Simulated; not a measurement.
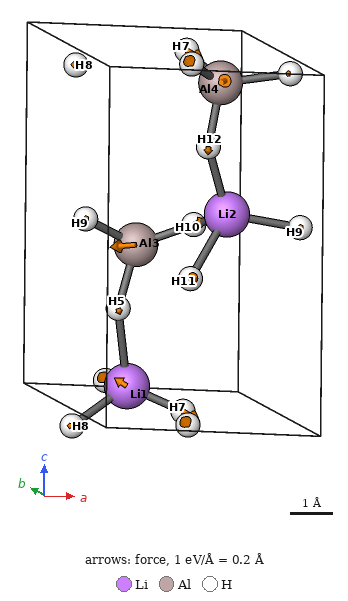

Starting geometry of a crystal of LiAlH₄ (a generated structure, set up in P1) (coarse preliminary run) with the computed forces as orange arrows. A ball-and-stick model of the cell of the calculation, reduced to other axes, seen slightly off an axis. Lengths and directions refer to the drawn axes.

Method: DFT PBE, scalar-relativistic, plane waves, PAW.

Input file:
```yaml
crystal:
  lattice:
    - [5.3502694913, -0.099736762, 0.0625231149]
    - [2.5282819791, 4.4893420796, -0.0269704305]
    - [0.1442516994, -0.0553238983, 8.8655991926]
  atoms:
    - { symbol: Li, position: [0.3581528449, 0.3430079528, 0.0437940691] }
    - { symbol: Li, position: [0.6574651564, 0.6850872595, 0.5648668261] }
    - { symbol: Al, position: [0.3461014596, 0.3827055762, 0.4351525628] }
    - { symbol: Al, position: [0.6908467476, 0.6362617165, 0.9323158119] }
    - { symbol: H, position: [0.4555269368, 0.2609745539, 0.2693278004] }
    - { symbol: H, position: [0.9382862355, 0.4052305975, 0.0093304385] }
    - { symbol: H, position: [0.3403506131, 0.6124445239, 0.9786593889] }
    - { symbol: H, position: [0.6059410757, 0.9937921305, 0.9558451792] }
    - { symbol: H, position: [0.5466601377, 0.0698583351, 0.5238472904] }
    - { symbol: H, position: [0.340438989, 0.6533932917, 0.4966638316] }
    - { symbol: H, position: [0.9497488548, 0.4053339802, 0.4161466724] }
    - { symbol: H, position: [0.7704809491, 0.5519100821, 0.7627681288] }
basis:
  ecutwfc: 420
kpoints:
  mp_grid: { grid: [4, 4, 2] }
hamiltonian:
  xc: pbe
scf:
  occupations: { method: gaussian, width: 0.1 }
  lower_state_search: "off"
output:
  forces: true
  stress: true
  eigenvalues: true
relax:
  adjacent_minimum: "off"
  f_tol: 0.025
  max_steps: 60
  cell: { stress_tol: 0.25 }
```

Run as
```bash
dft run input.yaml --threads 4 --pin off --max-ram 8192MiB --backend cpu --events-out ev --progress --plain --runs-dir out
```

Q: Is this structure relaxed? If not, where do the atoms go?

A: It isn't relaxed: the largest force vector, on Al3, is 3.60 eV/Å. The final displacements follow the starting forces only in part (cosine between the two patterns 0.65). The atom that moves furthest relative to the cell is H11 (0.31 Å roughly along [1 −1 1]). By element the largest moves are H 0.31 Å, Al 0.28 Å, Li 0.18 Å. The drawn cell changes as follows: a 5.152 → 5.156 Å (+0.1 %), b 5.352 → 5.135 Å (−4.0 %), c 8.867 → 8.850 Å (−0.2 %), α 91.6° → 90.5°, β 90.2° → 89.9°, γ 118.3° → 119.3°; the volume changes by −5.0 %. Among the contacts that change: Al3–H11 2.080 → 1.626 Å, Li1–H7 1.467 → 1.821 Å, Al4–H7 1.969 → 1.629 Å, Li1–H6 2.145 → 1.812 Å. New near contacts form: Al3–H11 (2.08 → 1.63 Å). Among the angles between lasting bonds that change: Li2–H9–Al3 152.2° → 138.7°, H5–Al3–H10 123.2° → 110.3°, H5–Al3–H9 97.0° → 109.2°. The space group stays P1 (No. 1). After 7 accepted moves (8 points after the start) the energy has fallen by 1.787 eV per cell of the calculation. Largest force component: 2.6 eV/Å at the start, 0.011 eV/Å at the end. Pressure: −0.22 GPa at the start and −0.03 GPa at the end. At 1 point the geometry stayed and the basis and grid were re-selected for the new cell (energy shift of 4.2 meV per cell of the calculation at most each time). The run took 18 s on 4 threads of Arm Neoverse V2, with other jobs on the host, peak memory 0.49 GiB.
